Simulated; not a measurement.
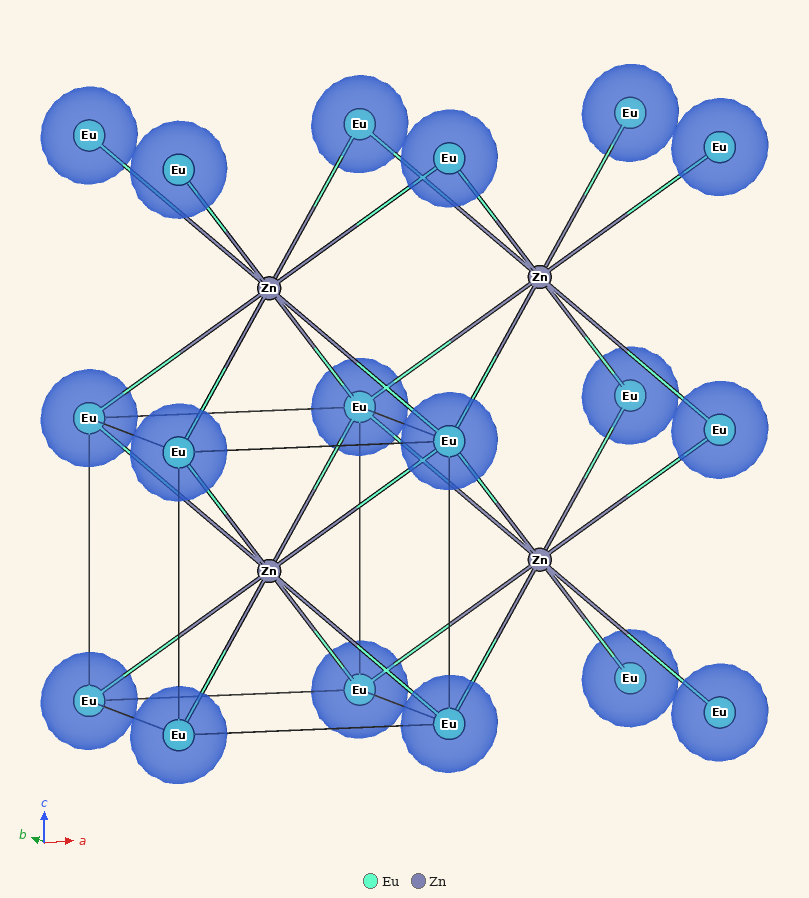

Figure. EuZn. Isosurfaces of the spin density at +1.5 (blue) and −1.5 e/Å³ (red), seen slightly off an axis. Sticks mark near contacts.

Space group Pm-3m; a generated structure, not necessarily the stable one; built by placing these elements on a known structure type; no Hubbard U on the f states and no spin–orbit coupling; spin-polarised.

All numbers below come from an electronic-structure code, DFT PBE, scalar-relativistic, plane waves, PAW.

Describe the spin distribution.

Answer. The largest spin moments sit on Eu: +6.8 μB in one cell of 2 atoms, with smaller moments on other sites: Zn (up to +0.06 μB): parallel main moments, as the calculation's own cell holds one site of this kind. The cell of the calculation (2 atoms) carries 7.1 μB of net spin moment. Only one sign reaches the isovalue.

Run time: the PBE cell relaxation behind this (2 atoms in its input) took 6.6 s (wall time) on 8 threads of Arm Neoverse V1, with a peak memory of 0.47 GiB. The host was shared with other jobs. The program was a development build.
